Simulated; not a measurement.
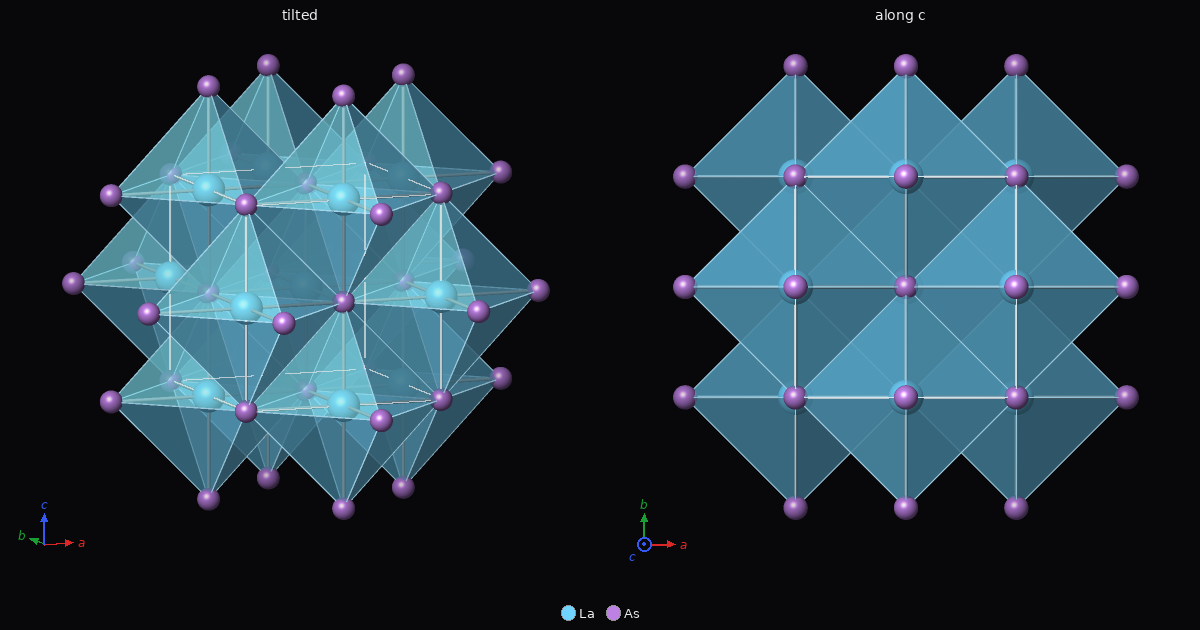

Shown here is a polyhedral view of the crystal, taken slightly off an axis and along the c axis. The edges of the conventional unit cell are marked. A few atoms beyond the faces are included.

LaAs, rock salt (NaCl type), space group Fm-3m (No. 225), a = 6.195 Å, b = 6.195 Å, c = 6.195 Å, α = 90.00°, β = 90.00°, γ = 90.00°. The model was built from a structure type known for this compound. Earlier steps of the study may have refined or changed the cell and positions. A calculation with the program used it as input.

This one geometry was computed with an electronic-structure code (DFT, plane waves, PAW) at four levels of theory: PBE, PBE with spin-orbit coupling, PBEsol and LDA.

Which level gives the highest pressure at this volume, and what does that say about its equilibrium volume?

Answer. Highest: PBE (0.0 GPa) and PBE with spin-orbit coupling (-0.1 GPa), which points to the largest equilibrium volume. Lowest, with the smallest volume: LDA (-4.2 GPa). Levels within 0.5 GPa of each other can't be told apart.

How does the band gap change with the level of theory?

Answer. All levels give a metal.

Collect the results in a table.

Answer.
| level | cutoff (eV) | k-mesh of the run's cell | gap (eV) | pressure (GPa) |
| --- | --- | --- | --- | --- |
| PBE | 420 | 10×10×10 | metal | 0.0 |
| PBE with spin-orbit coupling | 420 | 10×10×10 | metal | -0.1 |
| PBEsol | 420 | 10×10×10 | metal | -2.7 |
| LDA | 420 | 10×10×10 | metal | -4.2 |

Gaps are taken on the k-mesh, the band path or extra points of each run.

Wall times with 2 atoms in the input: PBEsol single point, 1.4 s; LDA single point, 1.4 s; PBE single point, 7.2 s; PBE single point with spin-orbit coupling, 9.4 s. They ran on 2 threads of Intel Xeon Platinum 8488C (Sapphire Rapids). Launch command: `dft run input.yaml --threads 2 --pin off --max-ram 3072MiB --backend cpu --events-out ev --progress --plain --runs-dir out`. This isn't a like-for-like benchmark. The hosts were shared with other jobs. The program was a development build.
